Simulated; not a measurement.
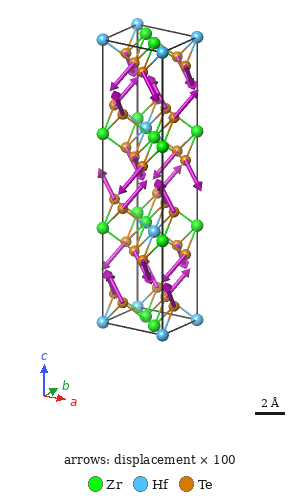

This is a relaxation of solid HfZr2Te6 (a generated structure, set up in R-3) (coarse preliminary run). The starting structure is drawn; purple arrows show the displacements (the part carried along by the change of the cell is left out), magnified 100 times.

The picture is a ball-and-stick view of the conventional cell (3 times the calculation's cell), seen slightly off an axis. Lengths and directions refer to the drawn axes.

Level of theory: DFT PBE, scalar-relativistic, plane waves, PAW. (plane-wave cutoff 420 eV; k-point mesh 3 × 3 × 3; occupations gaussian; smearing width 0.1 eV; no spin polarisation; cell and atoms relaxed; force threshold 0.04 eV/Å; at most 70 steps)

Q: Describe the change and its energy.

A: The energy falls by 72.5 meV per atom in 2 accepted moves (4 points after the start). The largest force component goes from 1.3 to 0.0023 eV/Å. The pressure goes from 7.40 to 0.04 GPa. The line search rejected the trial step at point 1 of the run, counted from 0. At 1 point the geometry stayed and the basis and grid were re-selected for the new cell (energy shift of 0.4 meV per atom at most each time). The largest moves relative to the cell, 0.027 Å, are those of Te atoms. Zr and Hf stay in place. Cell: a = b 6.694 → 6.840 Å (+2.2 %), c 20.166 → 21.134 Å (+4.8 %). Volume +9.4 %. Among the contacts that change: Te–Zr 2.806 → 2.914 Å, Hf–Te 2.806 → 2.893 Å. The space group stays R-3 (No. 148).

Timing: the PBE cell relaxation behind this (9 atoms in its input) took 59 s on one thread of Intel Xeon Platinum 8259CL (Skylake/Cascade Lake), with a peak memory of 0.68 GiB. Launch command: `dft run input.yaml --threads 1 --pin off --max-ram 2560MiB --backend cpu --events-out ev --progress --plain --runs-dir out`. The host was shared, so the time is rough. The program was a development build.
